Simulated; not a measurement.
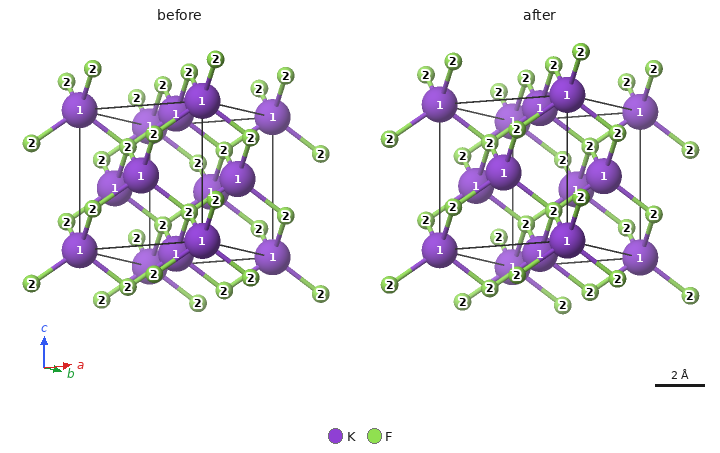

Left: a crystal of KF (built on the zincblende type) at its r2SCAN-relaxed geometry. Right: the same structure after one change, at the same scale. A ball-and-stick model of the conventional cell (4 times the calculation's cell), seen from a free direction. Lengths and directions refer to the drawn axes.

Computed with DFT, HSE06, plane waves, PAW. (plane-wave cutoff 420 eV; k-point mesh 6 × 6 × 6; occupations fixed; no spin polarisation)

**What was changed?**

All lengths are scaled by +4.0 % (volume +12.5 %). The atoms were relaxed with r2SCAN under that strain, and this is a single point on that geometry.

**What does the change do?**

The energy rises by 15.1 meV per atom. Pressure: 0.4 GPa before, −1.7 GPa after. All forces vanish by symmetry. The band gap: 7.04 eV before, 6.69 eV after. Some distances before and after: F–K 2.542 → 2.644 Å. The space group stays F-43m (No. 216).

Run times: of two timed runs behind this (HSE06 single point; inputs of 2 atoms), the shorter took 62 s of wall time and the longer 63 s, on 2 threads (processor not recorded). The program was a development build.
